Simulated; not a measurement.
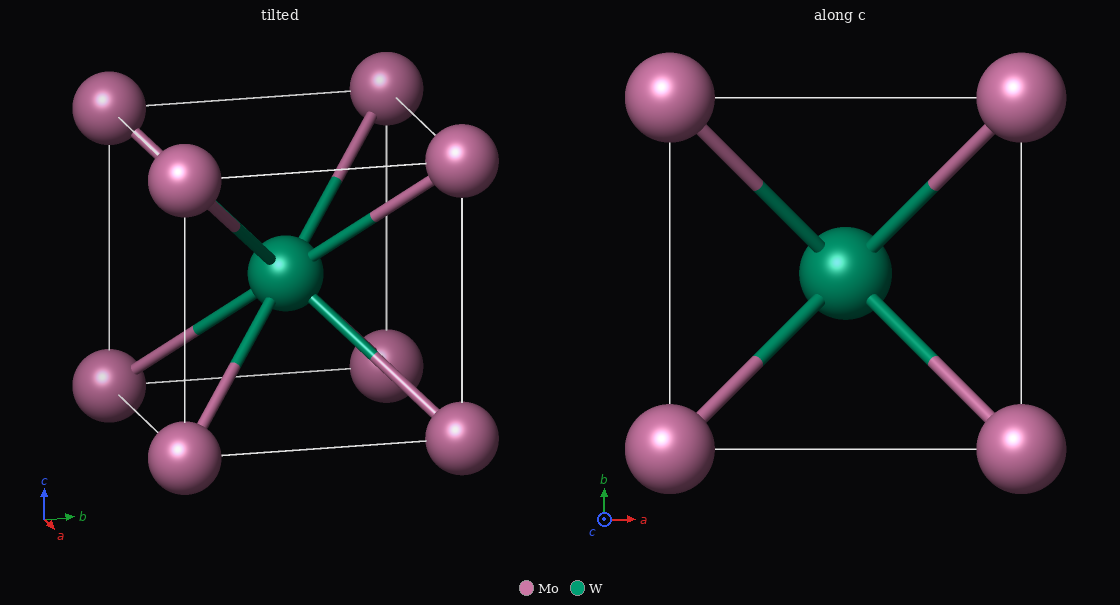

Crystal structure, ball-and-stick style, seen slightly off an axis and along the c axis. One conventional unit cell is framed, with atoms on its boundary repeated.

MoW, caesium chloride (CsCl, B2) type, space group Pm-3m (No. 221), a = 3.172 Å, b = 3.172 Å, c = 3.172 Å, α = 90.00°, β = 90.00°, γ = 90.00°. The initial geometry was a random cell made by a generator, so it need not be a real form of the compound. Earlier steps of the study, as a rule a relaxation of our own, may have changed the cell and positions, so they can lie some per cent off the listed ones. It was run through an electronic-structure code as a DFT input.

This one geometry was computed with an electronic-structure code (DFT, plane waves, PAW) at three levels of theory: r2SCAN, PBEsol and PBE.

Question: Which level gives the highest pressure at this volume, and what does that say about its equilibrium volume?

Answer: Highest: PBE (0.0 GPa), which points to the largest equilibrium volume. Lowest, with the smallest volume: PBEsol (-8.2 GPa). Levels within 0.5 GPa of each other can't be told apart.

Question: How does the band gap change with the level of theory?

Answer: All levels give a metal.

Question: Collect the results in a table.

Answer:
| level | cutoff (eV) | k-mesh of the run's cell | gap (eV) | pressure (GPa) |
| --- | --- | --- | --- | --- |
| r2SCAN | 500 | 18×18×18 | metal | -3.4 |
| PBEsol | 420 | 18×18×18 | metal | -8.2 |
| PBE | 420 | 18×18×18 | metal | 0.0 |

Gaps are taken on the k-mesh, the band path or extra points of each run.

Wall time of the runs with 2 atoms in the input: PBEsol single point, 84 s; PBE single point, 97 s; r2SCAN single point, 2.1 min. They ran on one thread of Intel Xeon at 2.5 GHz (Skylake/Cascade Lake). Launch command: `dft run input.yaml --threads 1 --pin off --max-ram 2560MiB --backend cpu --events-out ev --progress --plain --runs-dir out`. This isn't a like-for-like benchmark. The hosts were shared, and the program was a development build.
